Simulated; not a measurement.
Geometry relaxation, with input and output: B

The run: geometry relaxation of B (2 atoms in the cell). Method and program: DFT, LDA, all-electron LAPW, scalar-relativistic, no spin polarisation.

It belongs to a series of runs on one base structure; here: hcp relaxed under pressure, LAPW. Figures and captions count atoms from 1; the log counts them from 0 in places.

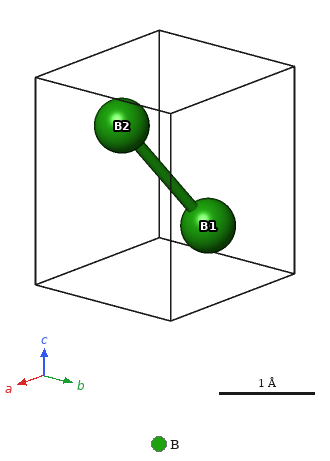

Figure 1. The input geometry (ball-and-stick view of the cell of the calculation, seen at an oblique angle; atoms are numbered from 1 in the order of the input). An atom can appear more than once, as a periodic image. Near neighbours in the periodic cell (some may lie outside the picture): B has 12 B at 1.58 to 1.60 Å.

The input
```yaml
crystal:
  lattice:
    - [1.5782225624, 0.0, 0.0]
    - [-0.7891112812, 1.3667808319, 0.0]
    - [0.0, 0.0, 2.6301651438]
  atoms:
    - { symbol: B, position: [0.3333333333, 0.6666666667, 0.25] }
    - { symbol: B, position: [0.6666666667, 0.3333333333, 0.75] }
kpoints:
  mp_grid: { grid: [26, 26, 14] }
scf:
  occupations: { method: fermi_dirac, width: 0.05 }
hamiltonian:
  xc: lda
  pseudopotentials: { kind: all_electron, lapw: { basis_error: 0.0005 } }
output:
  forces: true
  stress: true
  eigenvalues: true
relax:
  f_tol: 0.005
  max_steps: 12
  cell: { p_target: 680.0, stress_tol: 0.34 }
```

Run on 1 thread of Arm Neoverse V2, 112 GiB of memory available, shared host.

Launch command:
```bash
dft run input.yaml --threads 1 --pin off --max-ram 3584MiB --backend cpu --events-out ev --progress --plain --runs-dir out
```

The program's output
```
The last accepted step is kept in [file] (removed where the run ends without a failure and the disk answers)
LAPW: plane waves up to 11.279 Å⁻¹, error target 5.0e-4 eV per atom; small_component_spin mean_spin; B in spheres of 0.765 Å, 5 of its electrons in bands, Dirac shells [] (how accurate: hamiltonian.pseudopotentials.lapw.basis_error, Limitations)
Engine: dft, aarch64-unknown-linux-gnu
Pseudopotentials: kind: all_electron
Pseudopotential: B, LAPW, valence charge 5, lapw/all_electron/scalar/gaussian/B, Koelling and Harmon's equation, gaussian nucleus
Functional definition: SPW92
  exchange = slater_x
  correlation = pw_c
Crystal: 2 atoms, lattice volume = 5.673 Å³
Basis set: ecut = 484.6734761260207 eV, 135 PW (Γ), exchange–correlation at level 2
Bands: 9, of which v1, the nominal top of the filled ones, is band 5 counted from 1 (4 counted from 0)
Symmetry: 24 space group operations
Space group: P63/mmc (ITA 194), of the structure as read, at distance tolerance 1.8e-5 Å
k-points: 560 of 9464
Non-local potential: B, projectors of the file, none
Initial density: superposition of atomic densities (chi_scale 0.1, normalization cell)
Initial wavefunctions: plane waves of lowest kinetic energy (no species holds an atomic orbital)
Functional: x = slater, c = lda
iter 1 solved again at ethr=5.58e-4 eV; its pass at ethr=1.00e-1 eV (dr2=5.58e-2 eV) is discarded
SCF iter   1: F=—  HF=-1329.868338 eV  |F-HF|=—  |Δ(HF+E_count)|=         —  Δρ=5.01e-2  dr2=5.58e-2  ethr=5.58e-4  ⟨swp⟩=2.7  Hψ=43421  notcnv=0
preconditioner: auto → none  [metal: Δε(μ)=0.041 eV  Ē_g=26.581 eV  σ=0.050 eV  W_gap=0.20  n_scr=2 (ndim 8)  ℏωp=38.2 eV  f_vac=0.000  D(μ)=0.30/eV (n_scr^D=2)  sad-step TF]
SCF iter   2: F=—  HF=-1329.844133 eV  |F-HF|=—  |Δ(HF+E_count)|=   2.42e-2  Δρ=3.07e-2  dr2=2.11e-2  ethr=5.58e-4  ⟨swp⟩=2.0  Hψ=12506  notcnv=0  defer=2
iter 3 solved again at ethr=5.54e-7 eV; its pass at ethr=2.11e-4 eV (dr2=5.54e-5 eV) is discarded
SCF iter   3: F=—  HF=-1329.834005 eV  |F-HF|=—  |Δ(HF+E_count)|=   1.01e-2  Δρ=1.57e-3  dr2=5.51e-5  ethr=5.54e-7  ⟨swp⟩=2.6  Hψ=24250  notcnv=0
SCF iter   4: F=—  HF=-1329.833984 eV  |F-HF|=—  |Δ(HF+E_count)|=   2.09e-5  Δρ=6.19e-5  dr2=6.00e-8  ethr=5.51e-7  ⟨swp⟩=2.0  Hψ=11231  notcnv=0
SCF iter   5: F=-1329.833984 eV  HF=-1329.833984 eV  |F-HF|=2.64e-10  |Δ(HF+E_count)|=   4.05e-8  Δρ=4.29e-6  dr2=2.66e-10  ethr=6.00e-10  ⟨swp⟩=3.0  Hψ=12623  notcnv=0
SCF 1 converged in 5 iterations: F = -1329.833984 eV  dr2 = 2.66e-10
relax step   1: F+E_penalty+E_count = -1329.83398392 eV  Δ(F+E_penalty+E_count) = +0.000e0 eV  max|allowed force component| = 9.946e-17 eV/Å  Δτ_max = 0.0000 Å  P = +680.120 GPa  Ω = 5.673 Å³  (5 SCF iters, accepted)
Initial density: handed on by an earlier stage of this run
Initial wavefunctions: those handed on with the density
iter 1 solved again at ethr=2.60e-12 eV; its pass at ethr=1.00e-1 eV (dr2=2.60e-10 eV) is discarded
SCF iter   1: F=—  HF=-1329.833984 eV  |F-HF|=—  |Δ(HF+E_count)|=         —  Δρ=4.30e-6  dr2=2.63e-10  ethr=2.60e-12  ⟨swp⟩=5.8  Hψ=31962  notcnv=0
preconditioner: auto → none  [metal: Δε(μ)=0.032 eV  Ē_g=26.583 eV  σ=0.050 eV  W_gap=0.16  n_scr=2 (ndim 8)  ℏωp=38.2 eV  f_vac=0.000  D(μ)=0.32/eV (n_scr^D=2)]
SCF iter   2: F=-1329.833984 eV  HF=-1329.833984 eV  |F-HF|=1.28e-10  |Δ(HF+E_count)|=  3.71e-10  Δρ=2.11e-6  dr2=6.17e-11  ethr=2.60e-12  ⟨swp⟩=2.0  Hψ=11231  notcnv=0
SCF 2 converged in 2 iterations: F = -1329.833984 eV  dr2 = 6.17e-11
relax step   2: F+E_penalty+E_count = -1329.83398392 eV  Δ(F+E_penalty+E_count) = -1.053e-10 eV  max|allowed force component| = 1.180e-16 eV/Å  Δτ_max = 0.0000 Å  P = +680.120 GPa  Ω = 5.673 Å³  stress off target by 1.44e-1 GPa  SCF on the basis re-selected at this cell (its energy is not comparable with the rows above)  (2 SCF iters)
basis re-selected at this cell: Δ(F+E_penalty+E_count) = -1.053e-10 eV, ΔP = -0.000 GPa vs the last step (what re-selecting the basis moved, after the strain that the cell walked since its last selection, with what the two solves' SCF thresholds leave and, on support functions, any second-order correction that the steps lacked; it is no measure of the basis error at this ecutwfc). This SCF's stress stands 1.44e-1 GPa from its target on what of the cell is left free (relax.cell.stress_tol is 3.40e-1 GPa) and its largest allowed force component is 1.18e-16 eV/Å (relax.f_tol is 5.00e-3 eV/Å): within both
SCF converged after 2 iterations
Free energy (F): -1329.833984 eV
Harris-Foulkes:  -1329.833984 eV  (|F-HF|=1.28e-10)
Internal energy: -1329.831486 eV  (E = F + TS)
E sigma→0 (E₀):  -1329.832735 eV
Entropy (-TS):   -0.002498 eV (-1.249 meV/atom)
Fermi energy:    30.548776 eV
--- Per-component energies (eV) ---
  E_band       = -469.140176
  E_kinetic    = 1391.021028
  E_xc         = -225.547160
  E_electrostatic = -2495.305354  (all electrons and nuclei)
  E_smearing   = -0.002498  (= −TS)
  E_closure    = 0.000000  (closes the sum)
  E_atoms      = -1325.228080  (free atoms, spherical and without spin; not in F)
  Σ components = -1329.833984   (vs F -1329.833984, Δ=0.00e0)
  Basis errors (estimates in eV, not in F): energy 1.4e-4 per atom: plane waves 1.4e-4 (7.7e-5 summed), levels above the bands 3.5e-152, relativity 7.6e-9, radial functions 1.2e-6, core shells 0.0e0; eigenvalues (radial functions only) 8.1e-7; not estimated: angular momenta, meshes, grids; target (lapw.basis_error) 5.0e-4; muffin-tin radii B 0.765 Å
--- Forces (eV/Å), atoms counted from 1 ---
  atom   1  B      0.00000000    -0.00000000     0.00000000
  atom   2  B      0.00000000     0.00000000     0.00000000
  max |Σ_I F_I| component: 1.39e-17 eV/Å
--- Stress (GPa, compression-positive) ---
      680.108537      -0.000000       0.000000
        0.000000     680.108537       0.000000
        0.000000       0.000000     680.143939
  P = ⅓ Tr σ = 680.1203 GPa (6801.203 kbar)
--- Band table (eV; the first three rows and the last of 560) ---
  k-point 0: bands = ["-143.0989", "-142.9830", "1.3162", "11.7384", "24.2151", "54.7412", "54.7412", "59.2110", "59.7068"]
  k-point 1: bands = ["-143.0974", "-142.9844", "1.3859", "11.3964", "24.7448", "54.8084", "54.8084", "58.4652", "59.6693"]
  k-point 2: bands = ["-143.0931", "-142.9887", "1.5951", "10.5138", "26.1888", "55.0076", "55.0076", "56.4626", "59.5509"]
  k-point 559: bands = ["-142.9415", "-142.9415", "19.4658", "19.4658", "22.6845", "22.6845", "37.2780", "37.2780", "51.0806"]
--- Relaxed structure (1 steps of the walk, 1 accepted, 1 SCFs on fresh bases) ---
  F+E_penalty+E_count = -1329.83398392 eV   max|allowed force component| = 1.180e-16 eV/Å   (the final SCF, on the basis selected at the relaxed cell)
  cell:  # Å, volume = 5.6735 Å³
    - [1.5782225624206856, 0.0, 0.0]
    - [-0.7891112812103428, 1.3667808318820858, 0.0]
    - [0.0, 0.0, 2.6301651438]
  atoms:
    - { symbol: B, position: [0.33333333333333337, 0.6666666666666667, 0.24999999999999997] }
    - { symbol: B, position: [0.6666666666666666, 0.33333333333333337, 0.75] }
```

Trajectory as extended XYZ (Å, eV, eV/Å), 2 frames, from step=1 to step=2
```
2
Lattice="1.5782 0.0000 0.0000 -0.7891 1.3668 0.0000 0.0000 0.0000 2.6302" Properties=species:S:1:pos:R:3:forces:R:3 step=1 energy=-1329.83398 pressure_GPa=680.12
B     0.0000    0.9112    0.6575    0.0000   0.0000   0.0000
B     0.7891    0.4556    1.9726    0.0000   0.0000   0.0000
2
Lattice="1.5782 0.0000 0.0000 -0.7891 1.3668 0.0000 0.0000 0.0000 2.6302" Properties=species:S:1:pos:R:3:forces:R:3 step=2 energy=-1329.83398 pressure_GPa=680.12
B     0.0000    0.9112    0.6575    0.0000   0.0000   0.0000
B     0.7891    0.4556    1.9726    0.0000   0.0000   0.0000
```

Key numbers

- outcome: converged
- space group (tolerance 0.01 Å): P6₃/mmc (194)
- electrons in bands (core shells apart): 10
- free energy: −1329.8340 eV
- Fermi energy: 30.549 eV
- pressure: 680.12 GPa
- final volume: 5.67 Å³
- largest force (length of the vector) at the end: under 0.001 eV/Å
- final cell: a = 1.578 Å, b = 1.578 Å, c = 2.630 Å, α = 90.00°, β = 90.00°, γ = 120.00°
- wall time: 34 s
- peak memory: 0.5 GiB

Notes

The cell was relaxed to the target pressure of the input; what is minimised is then the enthalpy E + pV.
